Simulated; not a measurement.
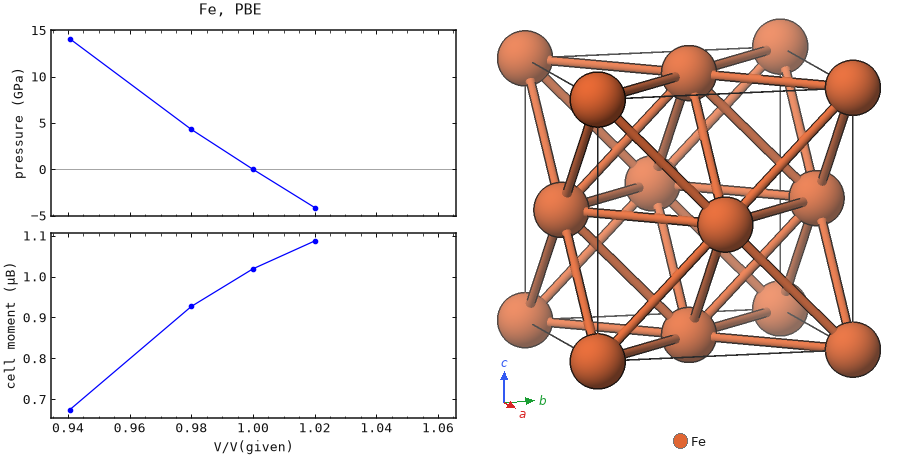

The figure shows the pressure and cell moment against V/V(given) for Fe, space group Fm-3m (No. 225). The conventional cell is drawn beside the plot.

Cell as given: a = 2.463 Å, b = 2.463 Å, c = 2.463 Å, α = 60.00°, β = 60.00°, γ = 60.00°; 1 atom.

How it was computed, with an electronic-structure code: periodic Kohn-Sham DFT of a crystal at fixed atoms, scaled to the stated factor times the given cell; pressure positive in compression. Level: PBE, collinear spin. The state reached is ferromagnetic.

- method: frozen-core PAW
- relativity: scalar
- k mesh: 18×18×18
- occupations: Fermi–Dirac
- smearing width: 0.05 eV
- wave cutoff: 420 eV
- PAW set: soft_2

V(given) is 10.56 Å³/atom.

The point at V/V(given) 1.060 is left out of the plot. What does the calculation give there?

```
V/V(given)  pressure (GPa)  cell moment (μB)
     1.060           -10.6             1.257
```

Note: the moment on Fe can depend on the start.

Run times: 5 timed runs behind this needed 7.4 to 23 s of wall time each (median 19 s), on one thread of Intel Xeon Platinum 8488C (Sapphire Rapids). The hosts were shared with other jobs. The program was a development build.
